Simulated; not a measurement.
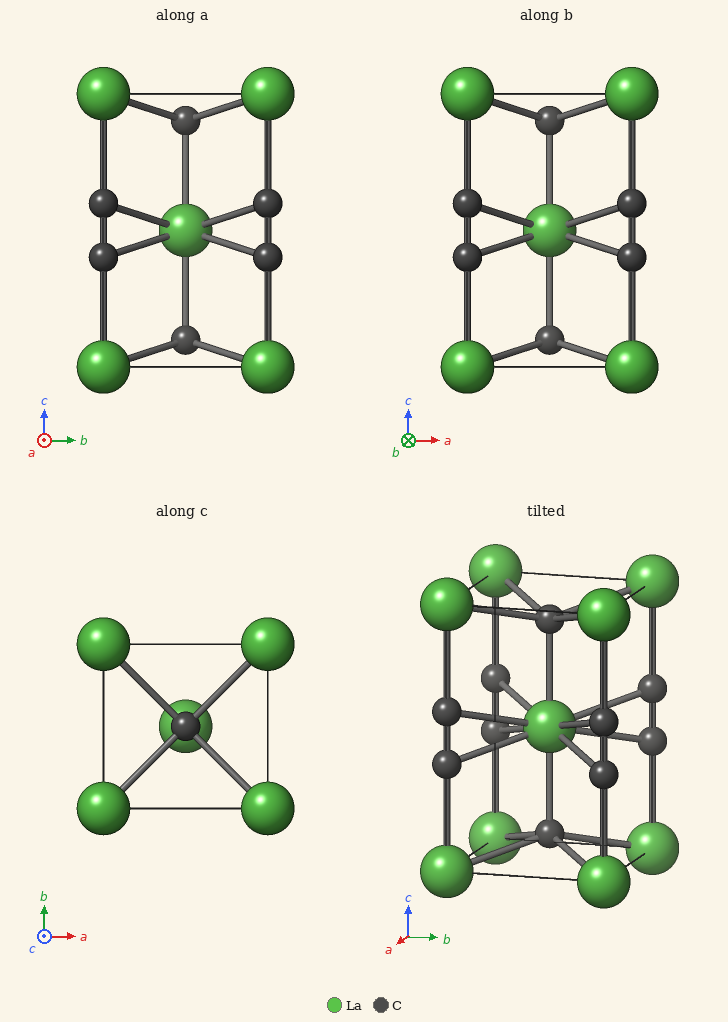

Drawn in the ball-and-stick manner and seen along the a axis, along the b axis, along the c axis and slightly off an axis. The conventional unit cell is outlined; an atom on or near a face, edge or corner is repeated at each equivalent position.

Lattice parameters: a = 3.9520 Å, b = 3.9520 Å, c = 6.5729 Å, α = 90.000°, β = 90.000°, γ = 90.000°.

**Put the structure into a CIF in P1 with every atom of the cell, with free fractional coordinates to two decimals.**

```cif
data_structure
_symmetry_space_group_name_H-M 'P 1'
_symmetry_Int_Tables_number 1
_cell_length_a 3.9520
_cell_length_b 3.9520
_cell_length_c 6.5729
_cell_angle_alpha 90.000
_cell_angle_beta 90.000
_cell_angle_gamma 90.000
_cell_volume 102.66
loop_
_atom_site_label
_atom_site_type_symbol
_atom_site_fract_x
_atom_site_fract_y
_atom_site_fract_z
_atom_site_occupancy
La1 La 0.00 0.00 0.00 1
C1 C 0.00 0.00 0.40 1
C2 C 0.50 0.50 0.10 1
La2 La 0.50 0.50 0.50 1
C3 C 0.50 0.50 0.90 1
C4 C 0.00 0.00 0.60 1
```

The structure was taken from a structure type known for this compound. The geometry comes from a coarse first relaxation with DFT PBE, scalar-relativistic, plane waves, PAW.

Cost: the PBE cell relaxation behind this (3 atoms in its input) took 4.8 s of wall time on 4 threads of Arm Neoverse V2, with a peak memory of 0.39 GiB. Command: `dft run input.yaml --threads 4 --pin off --max-ram 8192MiB --backend cpu --events-out ev --progress --plain --runs-dir out`. The host was shared, and the program was a development build.
